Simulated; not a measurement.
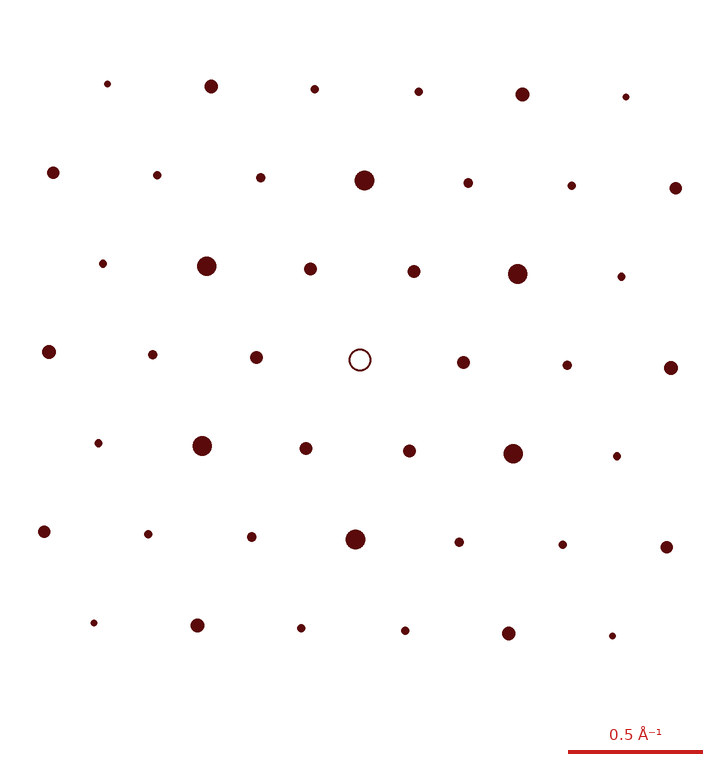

Kinematic zone-axis pattern, calculated for 100 keV electrons with B = 0.3 Å².

What net do the spots form, and what spacings does it show?

Answer. The spots form a hexagonal net with both shortest vectors at d = 2.57 Å, 60.0° apart.

What is the point symmetry of the pattern, intensities included?

Answer. 6mm. Such a pattern arises along the three- or sixfold axis of a trigonal, hexagonal or cubic crystal.

Which crystal and zone produced it?

Answer. This cannot be fixed from one zone alone; the pattern is [001] of Ge, space group P6_3/mmc (No. 194), a = 2.969 Å, c = 9.462 Å (hexagonal axes). The net vectors are 1 -1 0 and 1 0 0. Structure: the end point of a relaxation with the program, DFT, LDA (PW92), plane waves (420 eV) with PAW, scalar-relativistic; the starting structure was generated, so it need not be a known form of this composition.

The run behind this (4 atoms in its input) needed 29 s of wall time on 2 threads of Arm Neoverse V1. The host was shared, so the time is rough. The program was a development build.
